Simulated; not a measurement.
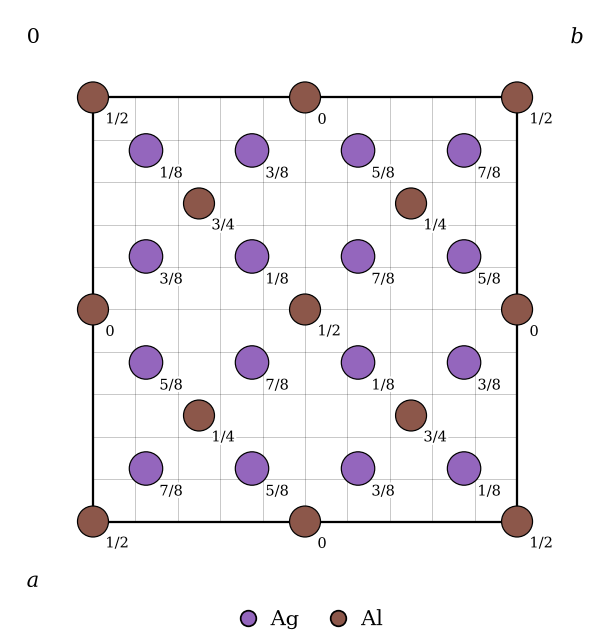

Plan of a unit cell projected along c (a down the page, b across); the numbers are heights as fractions of c, and atoms on the cell's edges are repeated. The grid marks tenths of a and b. Source: coordinates from a relaxation with the program, DFT, PAW plane waves, r2scan; the starting structure was generated, so it need not be a known form of this composition. Geometry calculated from the standardised cell; symmetry tolerance 0.002 Å.

a = 7.600 Å, b = 7.600 Å, c = 7.600 Å, α = 90.00°, β = 90.00°, γ = 90.00°.

What does the cell contain?

Answer. 16 Ag, 8 Al: AlAg2, Z = 8.

Which space group?

Answer. No. 227, Fd-3m, origin choice 1, face-centred cubic.

Give the independent sites, coordinates to two places.

Answer.
```tsv
atom	site	symmetry	x	y	z
Ag	16c	.-3m	0.12	0.12	0.12
Al	8b	-43m	0.00	0.00	0.50
```

Time and hardware: the run behind this (6 atoms in its input) needed 71 s of wall time on 2 threads (processor not recorded). The program was a development build.
